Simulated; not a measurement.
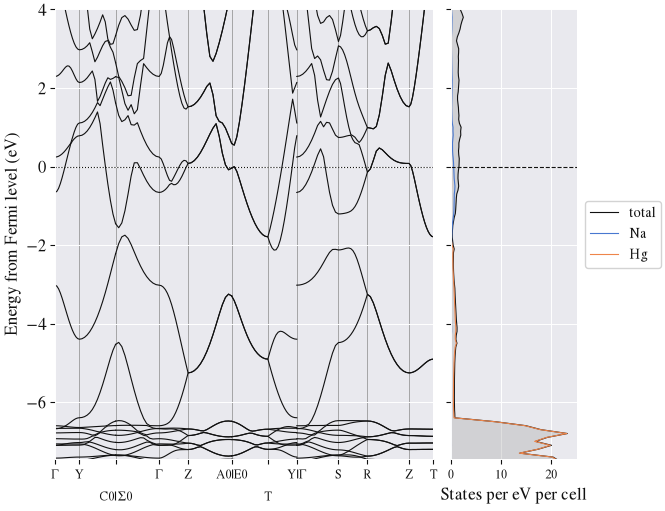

Band structure and density of states of NaHg, space group Cmcm, 4 atoms in the cell. DFT PBE, scalar-relativistic, plane waves, PAW, no spin polarisation, 14×14×10 k mesh, 420 eV cutoff, Gaussian smearing of 0.1 eV. Energies are counted from the Fermi level. The partial curves are projected on Löwdin-orthogonalised atomic shells; they sum to less than the total at higher energies, where shells without a projector contribute.

A metal: 2 bands cross the Fermi level along this path. The density of states at the Fermi level is about 1.6 per eV and cell (mean within 0.25 eV), or 0.41 per atom. The tallest peak in the window is at −6.8 eV; by projected weight it is Hg almost alone.

The structure is an invented one, so it need not be a known or stable phase. Spin-orbit coupling is left out, which matters for Hg.

A run of the PBE single point behind this (4 atoms in its input) took 3 min (wall time) on one thread of Intel Xeon Platinum 8175M (Skylake/Cascade Lake), with a peak memory of 1.7 GiB. The host was shared with other jobs. The program was a development build.
